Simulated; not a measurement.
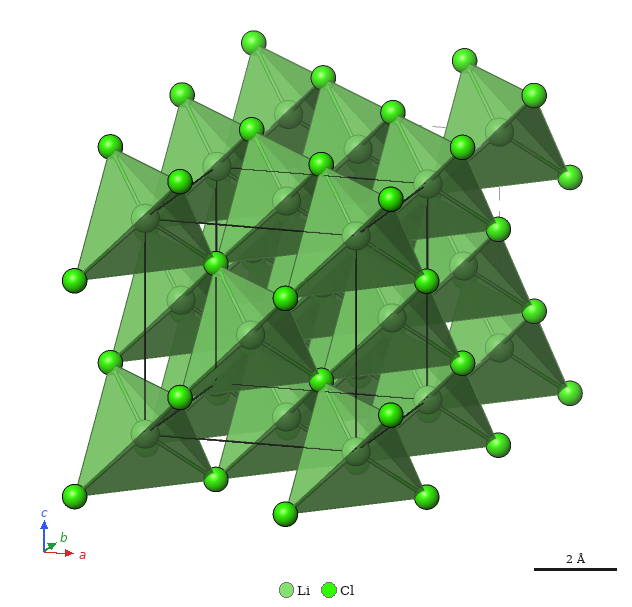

The crystal in a polyhedral representation, seen slightly off an axis. 1×2×1 cells are drawn; the solid outline is the conventional unit cell. A few atoms beyond the faces are included.

LiCl, space group F-43m (No. 216), a = 5.47 Å, b = 5.47 Å, c = 5.47 Å, α = 90.00°, β = 90.00°, γ = 90.00°.

Level of theory and settings: G0W0 on PBE, plane waves, PAW, plane waves up to 420 eV, k-points about 0.33 Å⁻¹ apart, no spin polarisation.

**Predict the gap.**

An insulator with a GW gap of 8.76 eV on the k-mesh; by the Kohn–Sham levels that the GW step starts from, with a gap of 6.05 eV, direct.

Origin of the cell: a structure type filled with these elements by a generator (whether the compound takes this form wasn't checked). Earlier steps of the study may have refined or changed the cell and positions. It went into a calculation with the program.

The run behind this (2 atoms in its input) took 90 s on one NVIDIA H100 GPU, with 2 threads of AMD EPYC 7R13 (Zen 3). The host was shared, and the program was a development build.
